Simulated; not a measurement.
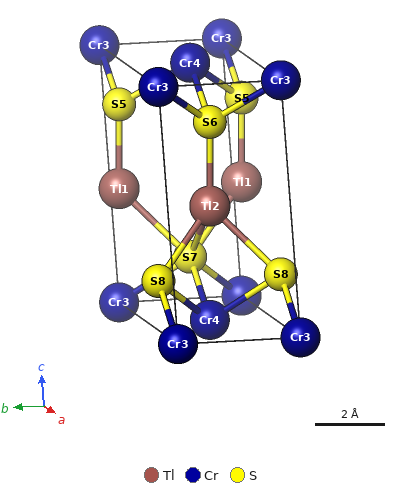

The structure (ball-and-stick view of the cell of the calculation, seen slightly off an axis; atoms are numbered from 1 in the order of the input). Near neighbours in the crystal (not all of them lie inside the picture): Tl has 4 S at 2.49 to 2.86 Å; Cr has 6 S at 2.52 to 2.58 Å; S has 3 Cr at 2.52 Å and 1 Tl at 2.49 Å; S has 3 Cr at 2.58 Å and 3 Tl at 2.86 Å.

**Single-point calculation of TlCrS₂ (part 1 of 2)**

TlCrS₂ (R3m, 8 atoms in the cell), computed with DFT with r2SCAN, PAW plane waves, Ueff = 2.99 eV on Cr d, spin-polarised.

The structure is a generated one, with these elements put on the sites of a known structure type; it need not be a known phase. Figures and captions count atoms from 1; the log counts them from 0 in places.

## Output
```
Tl: projections on atomic orbitals take those of the free atom [Xe 4f14] 5d10 6s2 6p1, of charge +0.00 (hamiltonian.pseudopotentials.projection_atoms); the dataset's partial waves leave at most 3.0e-5 of an orbital's norm unspanned inside its sphere
Cr: projections on atomic orbitals take those of the free atom [Ne] 3s2 3p6 3d5 4s1, of charge +0.00 (hamiltonian.pseudopotentials.projection_atoms); the dataset's partial waves leave at most 7.0e-7 of an orbital's norm unspanned inside its sphere
S: projections on atomic orbitals take those of the free atom [Ne] 3s2 3p4, of charge +0.00 (hamiltonian.pseudopotentials.projection_atoms); the dataset's partial waves leave at most 1.6e-7 of an orbital's norm unspanned inside its sphere
Engine: dft, x86_64-unknown-linux-gnu
Pseudopotentials: kind: paw
Pseudopotential: Tl, paw, valence charge 13, recommended cutoff 500 eV (meta_gga), Tl.paw
Pseudopotential: Cr, paw, valence charge 14, recommended cutoff 500 eV (meta_gga), Cr.paw
Pseudopotential: S, paw, valence charge 6, recommended cutoff 500 eV (meta_gga), S.paw
Functional definition: r2SCAN
  parameter k0 = 0.174
  parameter k1 = 0.065
  parameter a1 = 4.9479
  exchange = r2scan_x(k0 = k0, k1 = k1, a1 = a1)
  correlation = r2scan_c
Crystal: 8 atoms, lattice volume = 170.051 Å³
Basis set: ecut = 500 eV, 4357 PW (Γ), exchange–correlation on 192×108×240 points (64 copies of the dense FFT grid, shifted against one another)
Bands: 52, of which v1, the nominal top of the filled ones, is band 39 counted from 1 (38 counted from 0)
Symmetry: 4 space group operations
Space group: R3m (ITA 160), of the structure as read, at distance tolerance 5.5e-5 Å
Magnetic group: BNS 160.65 (UNI 1295), of the structure as read, at distance tolerance 5.5e-5 Å
k-points: 15 of 45 (time reversal used)
Non-local potential: Tl, projectors of the file, l = 0: 2, l = 1: 2, l = 2: 2, l = 3: 1
Non-local potential: Cr, projectors of the file, l = 0: 3, l = 1: 2, l = 2: 3, l = 3: 1
Non-local potential: S, projectors of the file, l = 0: 2, l = 1: 2, l = 2: 2
PAW form: soft (Blöchl's): semilocal exchange-correlation on the pseudo side does not see the compensation charge
PAW frozen core: Tl, regenerated for the run's functional (the file was generated under x = pbe(κ = 0.804, μ = 0.2195149727645171), c = pbe(β = 0.06672455060314922))
PAW frozen core: Cr, regenerated for the run's functional (the file was generated under x = pbe(κ = 0.804, μ = 0.2195149727645171), c = pbe(β = 0.06672455060314922))
PAW frozen core: S, regenerated for the run's functional (the file was generated under x = pbe(κ = 0.804, μ = 0.2195149727645171), c = pbe(β = 0.06672455060314922))
PAW one-centre angular grid: Tl, 590 points (default); XC on 160 Gauss nodes
PAW one-centre angular grid: Cr, 590 points (default); XC on 160 Gauss nodes
PAW one-centre angular grid: S, 302 points (default); XC on 160 Gauss nodes
Initial density: superposition of atomic densities (chi_scale 0.1, normalization cell, long waves kept (reshape's long-wave potential 0.22 eV rms))
Starting moments: Σ|m| = 7.4 μB on 4 of 8 sites
Initial wavefunctions: pseudopotential atomic-orbital guess
Functional: x = r2scan, c = r2scan; τ floored in thin density (d = 2e-4 eV/Å³)
SCF iter   1: F=—  HF=-33305.534210 eV  |F-HF|=—  |Δ(HF+E_count)|=         —  Δρ=3.97e-2 (↑3.97e-2 ↓2.37e-2)  dr2=7.38e0  dr2_τ=8.31e-2  dr2_m=5.75e-1  M=6.030 μB ∫|m|=7.997 μB  β_m=1.00  ethr=3.10e-3  ⟨swp⟩=7.6  Hψ=6087  notcnv=0
preconditioner: auto → Kerker (q_TF=auto, 2.396 Å⁻¹)  [metal: Δε(μ)=0.040 eV  Ē_g=11.682 eV  σ=0.100 eV  W_gap=0.10  n_scr=38 (ndim 8)  ℏωp=22.4 eV  f_vac=0.000  D(μ)=1.97/eV (n_scr^D=6)]
spin=Collinear: Kerker preconditioning applied to the charge; magnetization (m = ρ↑ − ρ↓) channel mixes plain (no charge-response kernel on spin).
SCF iter   2: F=—  HF=-33306.738431 eV  |F-HF|=—  |Δ(HF+E_count)|=    1.20e0  Δρ=1.75e-2 (↑1.22e-2 ↓1.75e-2)  dr2=1.42e0  dr2_τ=1.03e-2  dr2_m=1.30e-1  M=6.158 μB ∫|m|=8.750 μB  β_m=1.00  ethr=3.10e-3  ⟨swp⟩=2.9  Hψ=3068  notcnv=0  defer=85  κ⁻¹=1.0e0(r=1)
SCF iter   3: F=—  HF=-33306.743274 eV  |F-HF|=—  |Δ(HF+E_count)|=   4.84e-3  Δρ=8.62e-3 (↑8.62e-3 ↓7.58e-3)  dr2=3.87e-1  dr2_τ=5.25e-3  dr2_m=2.27e-2  M=6.210 μB ∫|m|=9.033 μB  β_m=1.00  ethr=1.82e-3  ⟨swp⟩=2.3  Hψ=1877  notcnv=0  defer=86  κ⁻¹=1.1e-2(r=2)
SCF iter   4: F=—  HF=-33306.844532 eV  |F-HF|=—  |Δ(HF+E_count)|=   1.01e-1  Δρ=2.81e-3 (↑2.81e-3 ↓2.08e-3)  dr2=5.15e-2  dr2_τ=1.19e-3  dr2_m=1.48e-3  M=6.186 μB ∫|m|=9.054 μB  β_m=0.30  ethr=4.96e-4  ⟨swp⟩=2.4  Hψ=2603  notcnv=0  defer=86  κ⁻¹=4.7e-4(r=3)
SCF iter   5: F=—  HF=-33306.975383 eV  |F-HF|=—  |Δ(HF+E_count)|=   1.31e-1  Δρ=3.30e-3 (↑3.30e-3 ↓1.54e-3)  dr2=3.87e-2  dr2_τ=3.08e-4  dr2_m=2.30e-3  M=6.226 μB ∫|m|=9.126 μB  β_m=1.20  ethr=6.60e-5  ⟨swp⟩=2.1  Hψ=2931  notcnv=0  defer=83
Mixer restart at iter 5: flushing history
spin-set hold released at iteration 5 (site moments contracting): the magnetisation degrees of freedom join the quasi-Newton model from the next iteration; the mixer history was flushed
SCF iter   6: F=—  HF=-33307.023604 eV  |F-HF|=—  |Δ(HF+E_count)|=   4.82e-2  Δρ=1.70e-3 (↑1.43e-3 ↓1.70e-3)  dr2=1.24e-2  dr2_τ=1.38e-4  dr2_m=2.35e-3  M=6.189 μB ∫|m|=9.095 μB  β_m=1.20  ethr=4.97e-5  ⟨swp⟩=2.0  Hψ=1764  notcnv=0  defer=83  κ⁻¹=1.0e0(r=1)
SCF iter   7: F=—  HF=-33307.072055 eV  |F-HF|=—  |Δ(HF+E_count)|=   4.85e-2  Δρ=1.10e-3 (↑1.10e-3 ↓7.95e-4)  dr2=1.33e-2  dr2_τ=4.45e-5  dr2_m=2.13e-4  M=6.174 μB ∫|m|=9.057 μB  β_m=1.20  ethr=1.59e-5  ⟨swp⟩=2.0  Hψ=1536  notcnv=0  defer=83  κ⁻¹=1.1e-1(r=2)
SCF iter   8: F=—  HF=-33307.091553 eV  |F-HF|=—  |Δ(HF+E_count)|=   1.95e-2  Δρ=8.12e-4 (↑8.12e-4 ↓6.45e-4)  dr2=9.62e-3  dr2_τ=1.76e-5  dr2_m=1.11e-4  M=6.173 μB ∫|m|=9.029 μB  β_m=1.20  ethr=1.59e-5  ⟨swp⟩=1.8  Hψ=1637  notcnv=0  defer=83  κ⁻¹=3.6e-2(r=3)
SCF iter   9: F=—  HF=-33307.108344 eV  |F-HF|=—  |Δ(HF+E_count)|=   1.68e-2  Δρ=4.58e-4 (↑4.37e-4 ↓4.58e-4)  dr2=3.70e-3  dr2_τ=1.89e-5  dr2_m=7.45e-5  M=6.165 μB ∫|m|=8.949 μB  β_m=1.20  ethr=1.23e-5  ⟨swp⟩=2.3  Hψ=2801  notcnv=0  defer=83  κ⁻¹=1.9e-3(r=4)
SCF iter  10: F=—  HF=-33307.108266 eV  |F-HF|=—  |Δ(HF+E_count)|=   7.77e-5  Δρ=2.08e-4 (↑2.07e-4 ↓2.08e-4)  dr2=1.16e-3  dr2_τ=4.83e-6  dr2_m=1.95e-5  M=6.166 μB ∫|m|=8.924 μB  β_m=1.20  ethr=4.75e-6  ⟨swp⟩=1.7  Hψ=1884  notcnv=0  defer=80  κ⁻¹=1.3e-3(r=5)
SCF iter  11: F=—  HF=-33307.108215 eV  |F-HF|=—  |Δ(HF+E_count)|=   5.14e-5  Δρ=2.60e-4 (↑2.60e-4 ↓1.39e-4)  dr2=3.61e-4  dr2_τ=2.31e-6  dr2_m=2.32e-5  M=6.166 μB ∫|m|=8.913 μB  β_m=1.20  ethr=1.49e-6  ⟨swp⟩=2.0  Hψ=2256  notcnv=0  defer=80  κ⁻¹=6.9e-4(r=6)
SCF iter  12: F=—  HF=-33307.108294 eV  |F-HF|=—  |Δ(HF+E_count)|=   7.93e-5  Δρ=1.51e-4 (↑1.51e-4 ↓8.41e-5)  dr2=1.29e-4  dr2_τ=6.97e-7  dr2_m=8.79e-6  M=6.167 μB ∫|m|=8.924 μB  β_m=1.20  ethr=4.63e-7  ⟨swp⟩=2.2  Hψ=2098  notcnv=0  defer=81  κ⁻¹=2.4e-4(r=7)
SCF iter  13: F=—  HF=-33307.108310 eV  |F-HF|=—  |Δ(HF+E_count)|=   1.56e-5  Δρ=5.91e-5 (↑5.73e-5 ↓5.91e-5)  dr2=2.80e-5  dr2_τ=3.89e-7  dr2_m=2.41e-7  M=6.167 μB ∫|m|=8.930 μB  β_m=1.20  ethr=1.66e-7  ⟨swp⟩=2.0  Hψ=2027  notcnv=0  defer=81  κ⁻¹=9.7e-5(r=8)
SCF iter  14: F=—  HF=-33307.108318 eV  |F-HF|=—  |Δ(HF+E_count)|=   8.66e-6  Δρ=4.27e-5 (↑4.27e-5 ↓3.67e-5)  dr2=1.00e-5  dr2_τ=1.34e-7  dr2_m=2.10e-7  M=6.168 μB ∫|m|=8.930 μB  β_m=1.20  ethr=3.59e-8  ⟨swp⟩=2.0  Hψ=2382  notcnv=0  defer=81  κ⁻¹=1.7e-4(r=8)
SCF iter  15: F=—  HF=-33307.108326 eV  |F-HF|=—  |Δ(HF+E_count)|=   7.52e-6  Δρ=1.81e-5 (↑1.81e-5 ↓1.47e-5)  dr2=2.09e-6  dr2_τ=1.74e-8  dr2_m=8.91e-8  M=6.168 μB ∫|m|=8.930 μB  β_m=1.20  ethr=1.29e-8  ⟨swp⟩=2.0  Hψ=2646  notcnv=0  defer=81  κ⁻¹=6.2e-5(r=8)
SCF iter  16: F=—  HF=-33307.108325 eV  |F-HF|=—  |Δ(HF+E_count)|=   3.61e-7  Δρ=1.04e-5 (↑1.04e-5 ↓7.64e-6)  dr2=6.90e-7  dr2_τ=7.68e-9  dr2_m=2.26e-8  M=6.168 μB ∫|m|=8.931 μB  β_m=1.20  ethr=2.68e-9  ⟨swp⟩=2.0  Hψ=2195  notcnv=0  defer=81  κ⁻¹=2.0e-5(r=8)
SCF iter  17: F=—  HF=-33307.108325 eV  |F-HF|=—  |Δ(HF+E_count)|=   2.26e-7  Δρ=4.74e-6 (↑3.88e-6 ↓4.74e-6)  dr2=1.39e-7  dr2_τ=2.55e-9  dr2_m=7.68e-9  M=6.168 μB ∫|m|=8.931 μB  β_m=1.20  ethr=8.85e-10  ⟨swp⟩=2.0  Hψ=2289  notcnv=0  defer=81  κ⁻¹=3.1e-5(r=8)
SCF iter  18: F=-33307.108325 eV  HF=-33307.108325 eV  |F-HF|=7.04e-9  |Δ(HF+E_count)|=   8.58e-8  Δρ=3.05e-6 (↑3.05e-6 ↓2.79e-6)  dr2=6.72e-8  dr2_τ=6.47e-10  dr2_m=7.39e-10  M=6.168 μB ∫|m|=8.931 μB  ethr=1.28e-10  ⟨swp⟩=11.0  Hψ=6438  notcnv=0
SCF 1 converged in 18 iterations: F = -33307.108325 eV  dr2 = 6.72e-8
  greatest PAW one-centre occupation: 1.000 electrons in one spin orbital (limit 2), on the Cr atom at site 3 (counted from 0), in its partial waves of l = 1
Symmetry: 2 space group operations
k-points: 23 of 45 (time reversal used)
Initial density: read from a saved state, or passed on in memory by an earlier SCF of this step, an earlier step, the calling program or the single point that the run made first
Starting moments: Σ|m| = 7.4 μB on 4 of 8 sites; this step starts from the density that it was given
SCF iter   1: F=—  HF=-33306.292059 eV  |F-HF|=—  |Δ(HF+E_count)|=         —  Δρ=1.50e-2 (↑1.50e-2 ↓1.73e-4)  dr2=1.71e-1  dr2_τ=5.73e-3  dr2_m=8.74e-2  M=6.198 μB ∫|m|=8.663 μB  ethr=1.28e-6  ⟨swp⟩=1.0  Hψ=17681  notcnv=0
preconditioner: auto → Kerker (q_TF=auto, 2.396 Å⁻¹)  [metal: Δε(μ)=0.106 eV  Ē_g=11.363 eV  σ=0.100 eV  W_gap=0.26  n_scr=38 (ndim 8)  ℏωp=22.4 eV  f_vac=0.007  D(μ)=2.13/eV (n_scr^D=6)]
spin=Collinear: Kerker preconditioning applied to the charge; magnetization (m = ρ↑ − ρ↓) channel mixes plain (no charge-response kernel on spin).
SCF iter   2: F=—  HF=-33307.107751 eV  |F-HF|=—  |Δ(HF+E_count)|=         —  Δρ=1.19e-3 (↑1.19e-3 ↓4.41e-4)  dr2=6.15e-3  dr2_τ=5.58e-5  dr2_m=2.59e-4  M=6.169 μB ∫|m|=8.935 μB  ethr=1.28e-6  ⟨swp⟩=1.0  Hψ=9413  notcnv=0
SCF iter   3: F=—  HF=-33307.108343 eV  |F-HF|=—  |Δ(HF+E_count)|=   5.92e-4  Δρ=1.43e-4 (↑1.43e-4 ↓4.90e-5)  dr2=7.59e-5  dr2_τ=6.57e-7  dr2_m=4.97e-6  M=6.167 μB ∫|m|=8.929 μB  ethr=1.28e-6  ⟨swp⟩=1.0  Hψ=5297  notcnv=0
SCF iter   4: F=—  HF=-33307.108325 eV  |F-HF|=—  |Δ(HF+E_count)|=   1.78e-5  Δρ=9.94e-6 (↑9.94e-6 ↓6.90e-6)  dr2=5.55e-7  dr2_τ=7.18e-9  dr2_m=3.17e-8  M=6.168 μB ∫|m|=8.931 μB  ethr=9.73e-8  ⟨swp⟩=1.0  Hψ=4968  notcnv=0
SCF iter   5: F=-33307.108325 eV  HF=-33307.108325 eV  |F-HF|=6.80e-9  |Δ(HF+E_count)|=   2.46e-7  Δρ=1.49e-6 (↑1.49e-6 ↓9.19e-7)  dr2=1.06e-8  dr2_τ=1.54e-10  dr2_m=9.72e-10  M=6.168 μB ∫|m|=8.931 μB  ethr=1.28e-10  ⟨swp⟩=1.5  Hψ=5992  notcnv=0
SCF iter   6: F=-33307.108325 eV  HF=-33307.108325 eV  |F-HF|=6.79e-9  |Δ(HF+E_count)|=  1.31e-10  Δρ=1.50e-6 (↑1.50e-6 ↓9.25e-7)  dr2=1.07e-8  dr2_τ=1.56e-10  dr2_m=9.96e-10  M=6.168 μB ∫|m|=8.931 μB  ethr=1.36e-11  ⟨swp⟩=1.0  Hψ=7553  notcnv=0
SCF 2 converged in 6 iterations: F = -33307.108325 eV  dr2 = 1.07e-8
```

The run behind this (8 atoms in its input) took 6.4 min of wall time on one thread of Intel Xeon 6975P-C (Granite Rapids). Launch command: `dft run input.yaml --threads 1 --pin off --max-ram 2560MiB --backend cpu --events-out ev --progress --plain --runs-dir out`. The host was shared with other jobs. The program was a development build.
